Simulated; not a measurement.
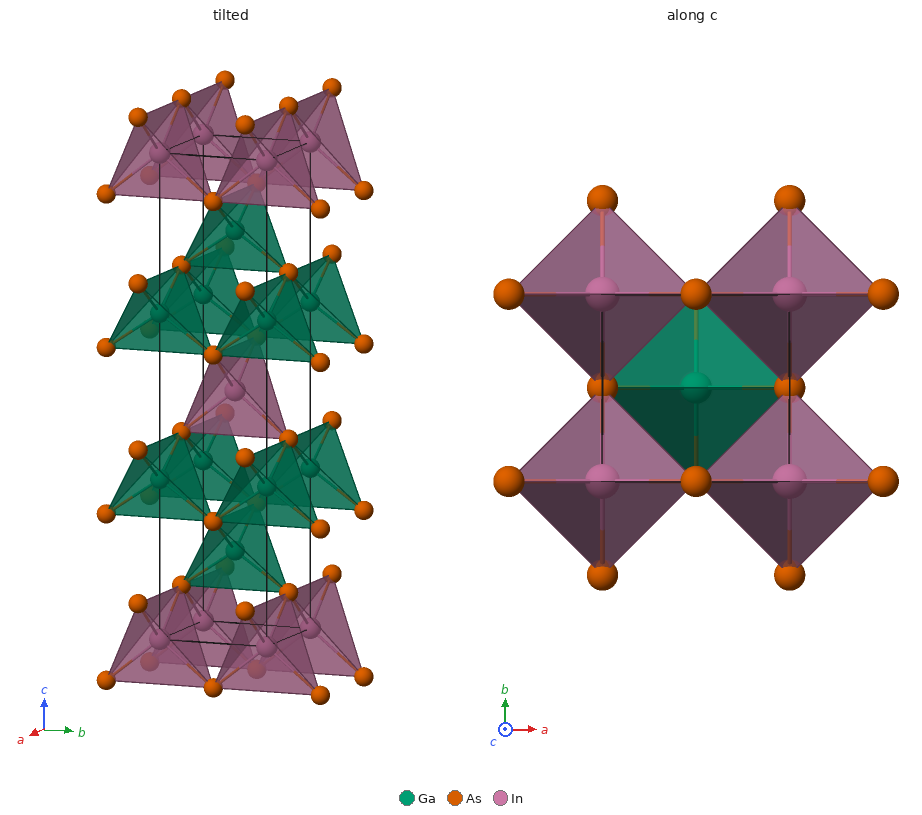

View slightly off an axis and along the c axis, drawn as a polyhedral model. The frame is the conventional unit cell; atoms at its boundary are shown with their periodic copies. Some neighbours outside the box are added.

InGa2As3, space group I-4m2 (No. 119), a = 4.102 Å, b = 4.102 Å, c = 17.533 Å, α = 90.00°, β = 90.00°, γ = 90.00°. Origin of the cell: a structure type filled with these elements by a generator (whether the compound takes this form wasn't checked). Earlier steps of the study, as a rule a relaxation of our own, may have changed the cell and positions, so they can lie some per cent off the listed ones. The program was used for an electronic-structure calculation on it.

This one geometry was computed with an electronic-structure code (DFT, plane waves, PAW) at three levels of theory: PBE with spin-orbit coupling, r2SCAN and HSE06. It was relaxed beforehand with r2SCAN.

### Which level gives the highest pressure at this volume, and what does that say about its equilibrium volume?

Highest: PBE with spin-orbit coupling (2.5 GPa), which points to the largest equilibrium volume. Lowest, with the smallest volume: r2SCAN (0.0 GPa) and HSE06 (0.3 GPa). Levels within 0.5 GPa of each other can't be told apart.

### How does the band gap change with the level of theory?

PBE with spin-orbit coupling: a gap of 0.07 eV, direct; r2SCAN: a gap of 0.48 eV, direct; HSE06: a gap of 0.83 eV, direct.

### Collect the results in a table.

| level | cutoff (eV) | k-mesh of the run's cell | gap (eV) | pressure (GPa) |
| --- | --- | --- | --- | --- |
| PBE with spin-orbit coupling | 420 | 8×8×8 | 0.07 | 2.5 |
| r2SCAN | 500 | 8×8×8 | 0.48 | 0.0 |
| HSE06 | 420 | 6×6×6 | 0.83 | 0.3 |

Gaps are taken on the k-mesh, the band path or extra points of each run.

Time and hardware: 3 timed runs behind this (inputs of 6 atoms) took 26 s to 9.7 min of wall time each, on 4 threads of Arm Neoverse V2. Among them: r2SCAN single point, 26 s; HSE06 single point, 9.7 min. Launch command: `dft run input.yaml --threads 4 --pin off --max-ram 6451MiB --backend cpu --events-out ev --progress --plain --runs-dir out`. The times give a sense of scale, and aren't a controlled comparison. The hosts were shared, so the times are rough. The program was a development build.
